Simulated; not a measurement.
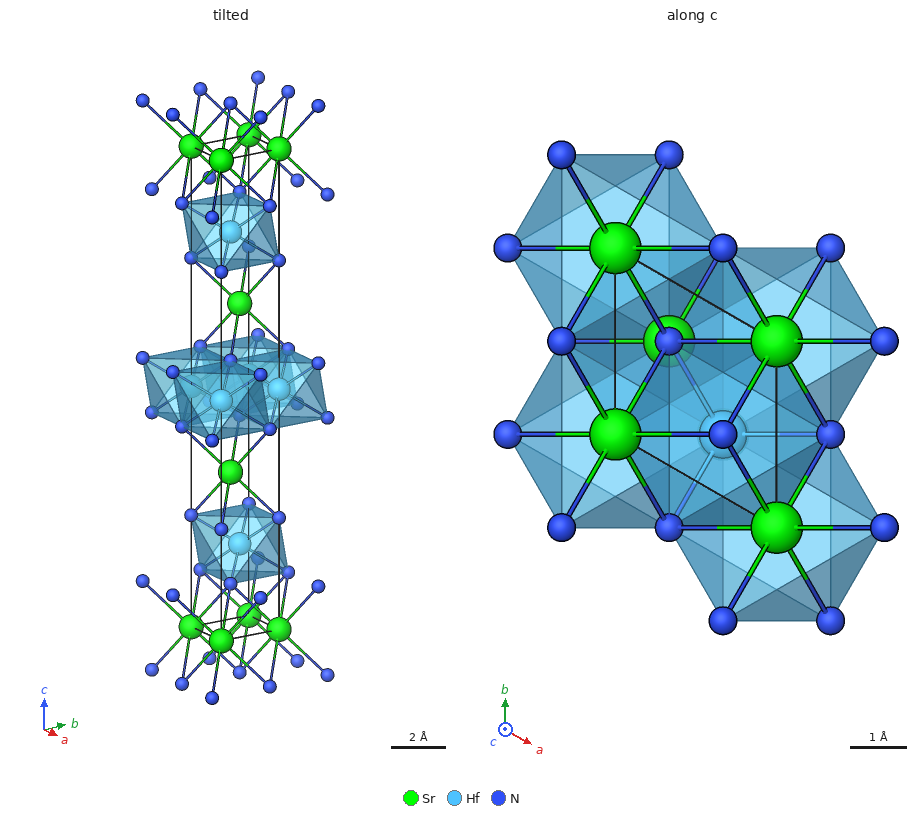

Structure drawing (polyhedral), viewed slightly off an axis and along the c axis. The parallelepiped is the conventional unit cell. Some atoms of the next cells are drawn as well.

SrHfN2, α-NaFeO₂ type, space group R-3m (No. 166), a = 3.341 Å, b = 3.341 Å, c = 18.250 Å, α = 90.00°, β = 90.00°, γ = 120.00°. The starting point was a structure type filled with these elements by a generator (whether the compound takes this form wasn't checked). The cell was then strained or its atoms displaced on purpose. It was run through an electronic-structure code as a DFT input.

This one geometry was computed with an electronic-structure code (DFT, plane waves, PAW) at three levels of theory: HSE06, r2SCAN and PBE. It was relaxed with r2SCAN and then strained.

### Which level gives the highest pressure at this volume, and what does that say about its equilibrium volume?

Highest: PBE (-2.3 GPa), which points to the largest equilibrium volume. Lowest, with the smallest volume: HSE06 (-5.1 GPa) and r2SCAN (-4.8 GPa). Levels within 0.5 GPa of each other can't be told apart.

### How does the band gap change with the level of theory?

PBE: a gap of 0.24 eV, indirect; r2SCAN: a gap of 0.58 eV, indirect; HSE06: a gap of 1.13 eV, indirect.

### Collect the results in a table.

| level | cutoff (eV) | k-mesh of the run's cell | gap (eV) | pressure (GPa) |
| --- | --- | --- | --- | --- |
| HSE06 | 420 | 6×6×6 | 1.13 | -5.1 |
| r2SCAN | 500 | 8×8×8 | 0.58 | -4.8 |
| PBE | 420 | 8×8×8 | 0.24 | -2.3 |

Gaps are taken on the k-mesh, the band path or extra points of each run.

Wall times with 4 atoms in the input: PBE single point, 1.8 s; r2SCAN single point, 4.3 s; HSE06 single point, 84 s. They ran on 4 threads (processor not recorded). Each time covers all that its run computed. The program was a development build.
